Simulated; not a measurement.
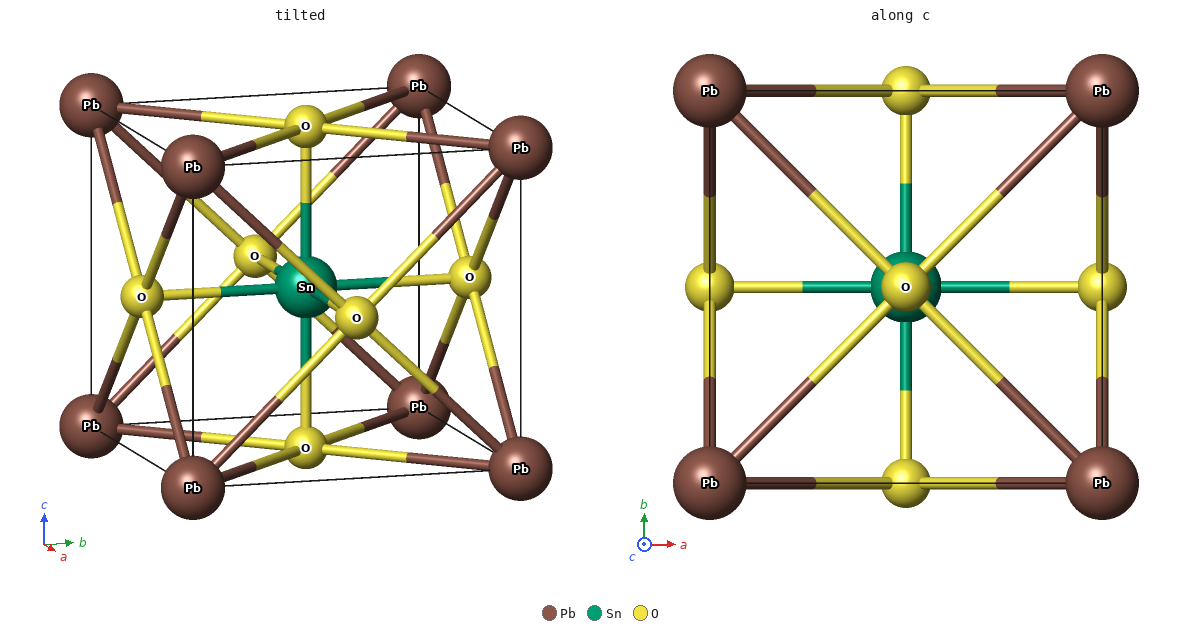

View slightly off an axis and along the c axis, drawn as a ball-and-stick model. Thin lines show the conventional unit cell, with boundary atoms drawn in all their periodic places.

SnPbO$_{3}$, space group P4/mmm (No. 123), a = 4.198 Å, b = 4.198 Å, c = 4.001 Å, α = 90.00°, β = 90.00°, γ = 90.00°. The starting point was a structure type filled with these elements by a generator (whether the compound takes this form wasn't checked). The cell was then strained or its atoms displaced on purpose. The program was used for an electronic-structure calculation on it.

This one geometry was computed with an electronic-structure code (DFT, plane waves, PAW) at three levels of theory: PBE, HSE06 and r2SCAN. It was relaxed with r2SCAN and then strained.

Which level gives the highest pressure at this volume, and what does that say about its equilibrium volume?

Answer. Highest: PBE (-0.3 GPa), which points to the largest equilibrium volume. Lowest, with the smallest volume: HSE06 (-6.5 GPa). Levels within 0.5 GPa of each other can't be told apart.

How does the band gap change with the level of theory?

Answer. PBE: a gap of 0.97 eV, indirect; r2SCAN: a gap of 1.67 eV, indirect; HSE06: a gap of 2.52 eV, indirect.

Collect the results in a table.

Answer.
| level | cutoff (eV) | k-mesh of the run's cell | gap (eV) | pressure (GPa) |
| --- | --- | --- | --- | --- |
| PBE | 420 | 6×6×6 | 0.97 | -0.3 |
| HSE06 | 420 | 4×4×4 | 2.52 | -6.5 |
| r2SCAN | 500 | 6×6×6 | 1.67 | -5.8 |

Gaps are taken on the k-mesh, the band path or extra points of each run.

Wall time of the runs with 5 atoms in the input: PBE single point, 1.9 s; r2SCAN single point, 4.3 s; HSE06 single point, 36 s. They ran on 4 threads of Arm Neoverse V1. Launch command: `dft run input.yaml --threads 4 --pin off --max-ram 4608MiB --backend cpu --events-out ev --progress --plain --runs-dir out`. The times give a sense of scale, and aren't a controlled comparison. The hosts were shared, and the program was a development build.
